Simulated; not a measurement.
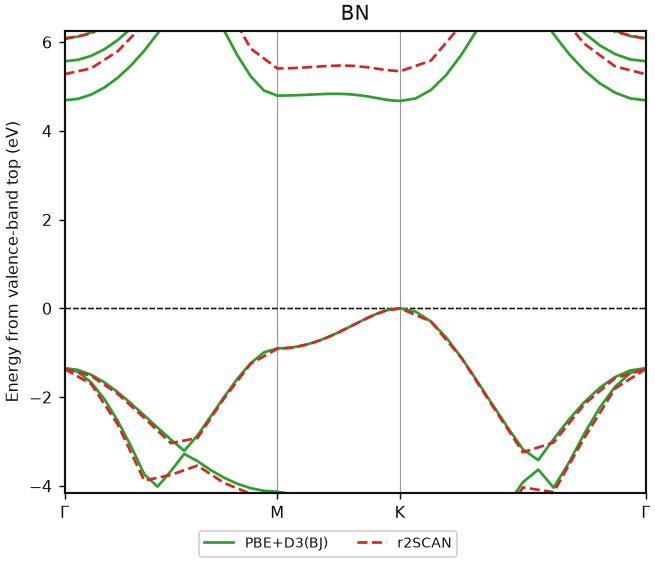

Band structures of BN (slab), 2 atoms in the cell, honeycomb type, by two methods on the same cell. Each is counted from its own valence-band top.

What changes from one method to the other?

Answer. PBE+D3(BJ) gives a gap of 4.68 eV along the path and r2SCAN gives a gap of 5.28 eV along the path.

Settings. PBE+D3(BJ): DFT PBE+D3(BJ), scalar-relativistic, plane waves, PAW, no spin polarisation, 12×12×1 k mesh, 420 eV cutoff. r2SCAN: DFT r2SCAN, scalar-relativistic, plane waves, PAW, no spin polarisation, 12×12×1 k mesh, 500 eV cutoff, Gaussian smearing of 0.02 eV.

Wall-clock times with 2 atoms in the input: r2SCAN single point, 13 s; PBE+D3(BJ) single point, 82 s. They ran on one thread (processor not recorded). This isn't a like-for-like benchmark. The program was a development build.
